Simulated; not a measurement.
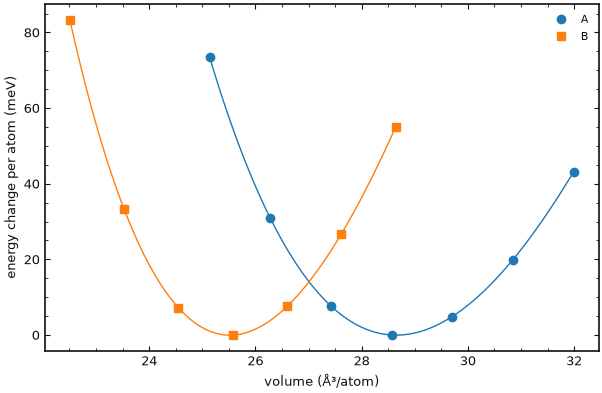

The figure compares two calculations of the energy against volume, each curve from its own zero. The first is for Sn, space group P6_3/mmc (No. 194).

The cell holds 2 atoms.

Method: plane-wave DFT, scalar-relativistic PAW made under PBE with cores redone for the functional, no dispersion; the given relaxed cell is scaled uniformly, energy at zero smearing counts from the unscaled cell, pressure at the given Fermi-Dirac smearing is positive in compression. Level: LDA, no spin polarisation.

```tsv
setting	value
wave cutoff	420 eV
smearing width	0.1 eV
k mesh	12×12×7
```

In the second, the level changes from LDA to RPBE, each curve being scaled from that level's own relaxed cell. The second calculation uses k mesh 12×12×6.

Which of A and B is the second calculation, and what did the change do?

Answer. A. The equilibrium volume rises from 25.52 to 28.65 Å³/atom (+12 %) and the bulk modulus falls from 58.3 to 43.3 GPa (−26 %). As usual, the local density approximation binds more tightly than this gradient-corrected functional.

V0 and the bulk modulus come from third-order Birch–Murnaghan fits.

Time and hardware: 14 timed runs behind this (inputs of 2 atoms) needed 0.87 to 3.1 s of wall time each (median 1.5 s), on 2 threads of AMD EPYC 9R45 (Zen 5) or Intel Xeon Platinum 8488C (Sapphire Rapids). The hosts were shared, so the times are rough. The program was a development build.
